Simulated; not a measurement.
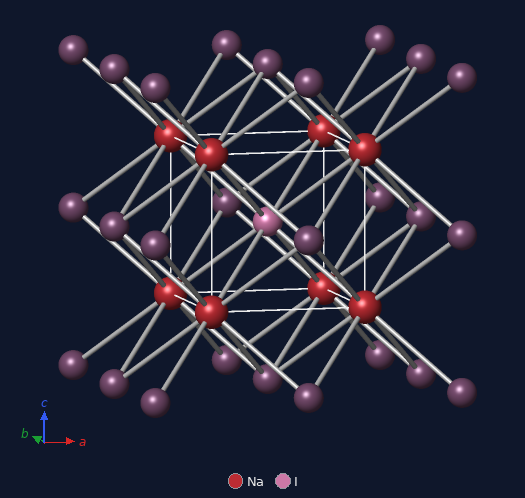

Ball-and-stick drawing of the structure, looking slightly off an axis. Lines trace the edges of the conventional unit cell. Bonds that leave the box are completed with the atoms at their other ends, in fainter colours.

NaI, caesium chloride (CsCl, B2) type, space group Pm-3m (No. 221), a = 4.041 Å, b = 4.041 Å, c = 4.041 Å, α = 90.00°, β = 90.00°, γ = 90.00°. The initial geometry was a structure type filled with these elements by a generator (whether the compound takes this form wasn't checked). Earlier steps of the study may have refined or changed the cell and positions. A calculation with the program used it as input.

This one geometry was computed with an electronic-structure code (DFT, plane waves, PAW) at six levels of theory: r2SCAN0, r2SCAN, dielectric-dependent PBE0 (fraction 1/eps_inf of PBE), PBE0, HSE06 and PBE with spin-orbit coupling. It was relaxed beforehand with r2SCAN.

Q: How does the band gap change with the level of theory?

A: PBE with spin-orbit coupling: a gap of 2.27 eV, indirect; r2SCAN: a gap of 3.06 eV, indirect; HSE06: a gap of 3.24 eV, indirect; PBE0: a gap of 3.91 eV, indirect; dielectric-dependent PBE0 (fraction 1/eps_inf of PBE): a gap of 4.03 eV, indirect; r2SCAN0: a gap of 4.36 eV, indirect.

Q: Collect the results in a table.

A:
| level | cutoff (eV) | k-mesh of the run's cell | gap (eV) | pressure (GPa) |
| --- | --- | --- | --- | --- |
| r2SCAN0 | 500 | 4×4×4 | 4.36 | 0.0 |
| r2SCAN | 500 | 6×6×6 | 3.06 | 0.0 |
| dielectric-dependent PBE0 (fraction 1/eps_inf of PBE) | 420 | 4×4×4 | 4.03 | 0.1 |
| PBE0 | 420 | 4×4×4 | 3.91 | 0.2 |
| HSE06 | 420 | 4×4×4 | 3.24 | 0.2 |
| PBE with spin-orbit coupling | 420 | 6×6×6 | 2.27 | 0.3 |

Gaps are taken on the k-mesh, the band path or extra points of each run.

Time and hardware: 6 timed runs behind this (inputs of 2 atoms) took 12 s to 1.8 min of wall time each (median 86 s), on 2 threads (processor not recorded). Of these: r2SCAN single point, 12 s; r2SCAN0 single point, 82 s; PBE0 single point, 94 s; HSE06 single point, 1.8 min. Launch command: `dft run input.yaml --threads 2 --pin off --max-ram 2211MiB --backend cpu --events-out ev --progress --plain --runs-dir out`. The times give a sense of scale, and aren't a controlled comparison. The program was a development build.
